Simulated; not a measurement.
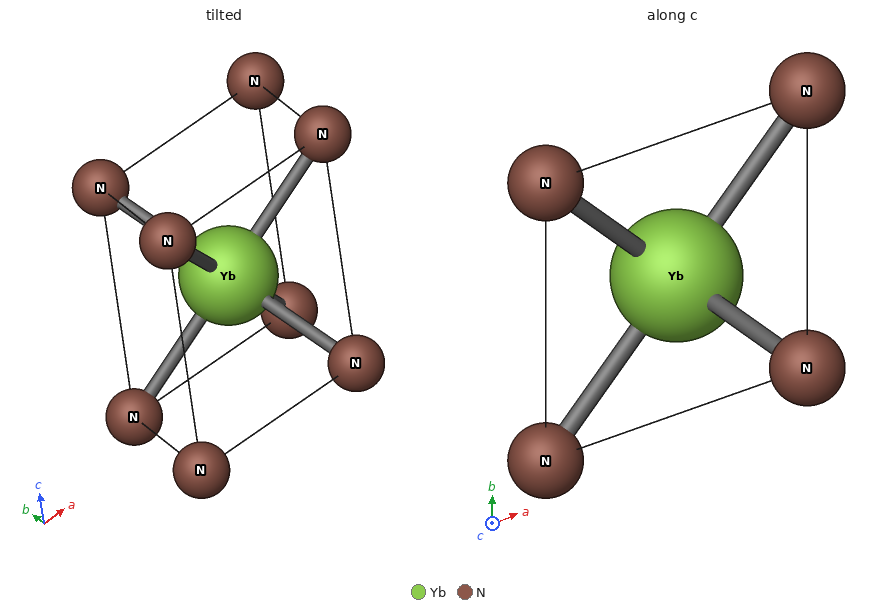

A ball-and-stick picture of a crystal structure, seen slightly off an axis and along the c axis. The frame is the simulation cell; atoms at its boundary are shown with their periodic copies.

The calculation's input:
```yaml
crystal:
  lattice:
    - [0.0, 2.3856988921, 2.3856988921]
    - [2.3856988921, 0.0, 2.3856988921]
    - [2.3856988921, 2.3856988921, 0.0]
  atoms:
    - { symbol: Yb, position: [0.5, 0.5, 0.5], spin: 0.93 }
    - { symbol: "N", position: [0.0, 0.0, 0.0] }
basis:
  ecutwfc: 500
  ecutrho_ratio: 4
kpoints:
  mp_grid: { grid: [12, 12, 12] }
hamiltonian:
  xc: r2scan
scf:
  occupations: { method: gaussian, width: 0.05 }
output:
  forces: true
  stress: true
  eigenvalues: true
  populations: true
magnetization:
  spin_polarized: true
```
Run as:
```sh
dft run input.yaml --threads 2 --pin off --max-ram 2662MiB --backend cpu --events-out ev --progress --plain --runs-dir out
```

Calculation details: unnamed code, DFT r2SCAN, scalar-relativistic, plane waves, PAW; 500 eV cutoff, 12×12×12 k-points, Gaussian smearing of 0.05 eV, collinear spins.

> What does the calculation say: metal or gapped?

No gap: in this calculation bands cross the Fermi level.

> What pressure does the calculation give for this cell?

The computed pressure is 0.2 GPa (compressed: it would expand). The stress isn't hydrostatic: its largest component is 1.0 GPa in size.

> Is a magnetic moment found?

Yes: the net moment is 0.9 μB and the absolute magnetisation 1.0 μB for the cell drawn.

The initial geometry was a structure type known for this compound. The cell was then set to another volume. It was run through an electronic-structure code as a DFT input.

The r2SCAN single point behind this (2 atoms in its input) took 81 s of wall time on 2 threads of AMD EPYC 9R45 (Zen 5), with a peak memory of 1.8 GiB. The host was shared, so the time is rough. The program was a development build.
